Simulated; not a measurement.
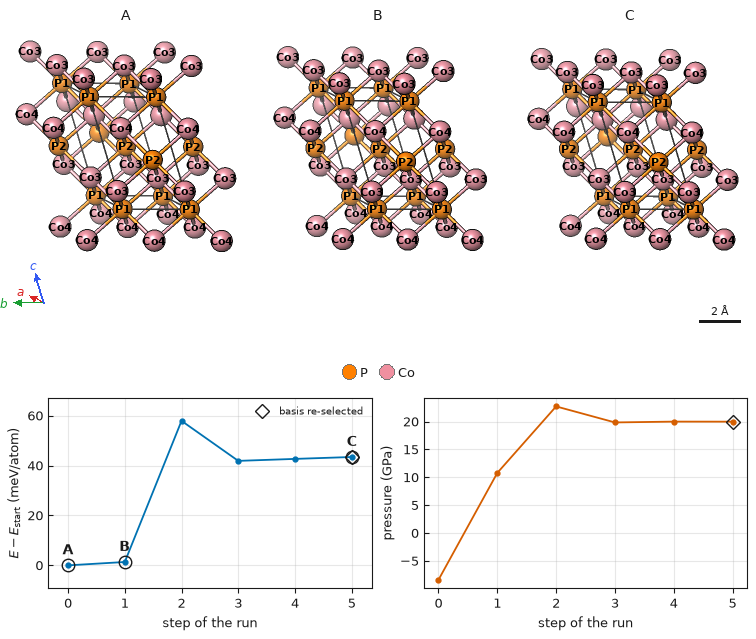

Frames of a relaxation of crystalline CoP (a generated structure, set up in Fm-3m), marked on the history of the run. The picture is a ball-and-stick view of the reduced cell, seen from a free direction. Lengths and directions refer to the drawn axes.

The start is a swapped structure.

Level of theory: DFT, PAW plane waves, PBE. (plane-wave cutoff 420 eV; k-point mesh 8 × 8 × 4; occupations cold; smearing width 0.0179 eV; non-collinear spin; cell and atoms relaxed; force threshold 0.03 eV/Å; at most 80 steps)

Describe the path.

Over 4 accepted moves (5 points after the start) the energy rises by 43.4 meV per atom. With the target pressure of 20 GPa, the enthalpy E + pV changes by −179 meV per atom. All forces vanish by symmetry, so only the cell relaxes. Pressure: −8.38 GPa at the start and 19.99 GPa at the end. At 1 point the geometry stayed and the basis and grid were re-selected for the new cell (energy shift of 0.8 meV per atom at most each time). No atom moves by more than 0.005 Å relative to the cell. The volume changes by −13.7 %, with a = b 3.328 → 3.168 Å (−4.8 %), c 5.764 → 5.488 Å (−4.8 %). Near-neighbour distances that change, for instance: P1–Co3 2.353 → 2.240 Å. The space group stays Fm-3m (No. 225). The program noted that the starting moments weren't kept. From step 0 to 1: volume −10.3 %, energy +1.3 meV per atom. From step 1 to 5: volume −3.7 %, energy +42.1 meV per atom.

Timing: the run behind this (4 atoms in its input) took 2.8 min (wall time) on 2 threads (processor not recorded). The command was `dft run input.yaml --threads 2 --pin off --max-ram 2560MiB --backend cpu --events-out ev --progress --plain --runs-dir out`. The program was a development build.
